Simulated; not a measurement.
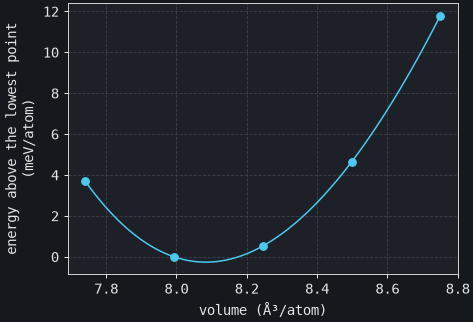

The plot gives the computed energy above the lowest point against volume for LiO, space group Fm-3m (No. 225) (one of a set of cubic test structures, which need not be the stable phase).

Method: equation of state of a cubic crystal from periodic Kohn-Sham density functional theory without spin, third-order Birch-Murnaghan fit to the free energies; pressure corrected for the finite basis (development build). Level: r2SCAN.

```json
{"setting": "structure type", "value": "rock salt"}
{"setting": "atoms in cell", "value": "2"}
{"setting": "space group number", "value": "225"}
{"setting": "lattice centring", "value": "face-centred primitive"}
{"setting": "k mesh", "value": "14×14×14"}
{"setting": "occupation method", "value": "Fermi–Dirac"}
{"setting": "occupation width", "value": "0.1 eV"}
{"setting": "wave cutoff", "value": "1050 eV"}
{"setting": "datasets", "value": "hand-made PAW"}
{"setting": "density tolerance", "value": "1e-09 eV"}
{"setting": "bands", "value": "9"}
{"setting": "density cutoff ratio", "value": "6"}
{"setting": "search for lower states", "value": "default"}
{"setting": "xc grid level", "value": "2"}
```

From this curve and the settings, what does the calculation give for the pressure at the same points?

The pressure falls from 3.832 GPa at volume 7.7409 Å³/atom to −5.407 GPa at 8.7506 Å³/atom, and changes sign near 8.09 Å³/atom.

```csv
volume (Å³/atom),pressure (GPa)
7.7409,3.832
7.9933,0.930
8.2457,-1.535
8.4982,-3.628
8.7506,-5.407
```

Note: cubic model structure, not the ambient form; modest k-mesh, values are not fully converged in k; no spin polarisation, a magnetic state may lie lower.
